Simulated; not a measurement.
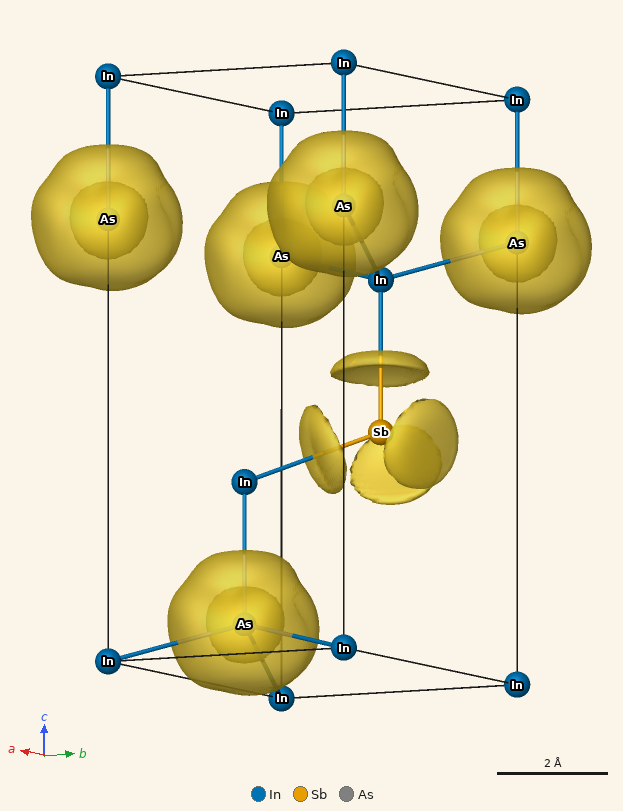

In₃SbAs₂. Isosurface of the electron localisation function at 0.6 (yellow), seen at an oblique angle. Core shells and regions of very low density are left out. Sticks mark near contacts.

Space group P3m1; a structure generated by program, which may or may not match a known phase.

All numbers below come from DFT PBE, scalar-relativistic, plane waves, PAW.

Core electrons are frozen (PAW), and the valence fields are smoothed inside the atomic spheres.

Question: Describe the localisation domains.

Answer: At this value the surface marks out four regions between bonded In–Sb atoms and two regions on As in which the atom's valence shell and bonds are merged, counted in one cell of 6 atoms. Regions shared between cells count once. Profiles from the grid: In–As (2.67 Å): the ELF peaks at about 0.75 between the atoms. In–Sb (2.80 Å): the ELF peaks at about 0.65 between the atoms.

Run time: the PBE cell relaxation behind this (6 atoms in its input) needed 46 s of wall time on 4 threads of Arm Neoverse V1, with a peak memory of 0.86 GiB. The host was shared with other jobs. The program was a development build.
